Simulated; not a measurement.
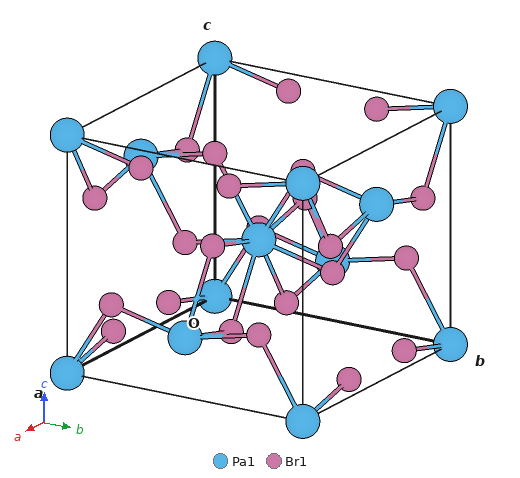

Crystal: PaBr4, coordinates from a relaxation at fixed volume with DFT PBE, scalar-relativistic, plane waves, PAW. One unit cell; atoms that symmetry makes equivalent share a colour (atoms on faces, edges and corners are repeated). Geometry calculated from the standardised cell; symmetry tolerance 0.002 Å.

a = 8.823 Å, b = 8.823 Å, c = 7.993 Å, α = 90.00°, β = 90.00°, γ = 90.00°; space group I4_1/amd (No. 141, origin choice 1).

One atom of each site: Pa1 (0, 0, 0); Br1 (1/2, 0.813, 0.425).

Q: Give the multiplicity, Wyckoff letter and site symmetry of each site.

A:
```csv
site,Wyckoff,symmetry
Pa1,4a,-4m2
Br1,16h,.m.
```

Q: How many free positional parameters does the structure have?

A: 2: Pa1 0, Br1 2.

Cost: the PBE fixed-volume relaxation behind this (10 atoms in its input) took 47 s of wall time on 4 threads of Arm Neoverse V1. The host was shared, so the time is rough. The program was a development build.
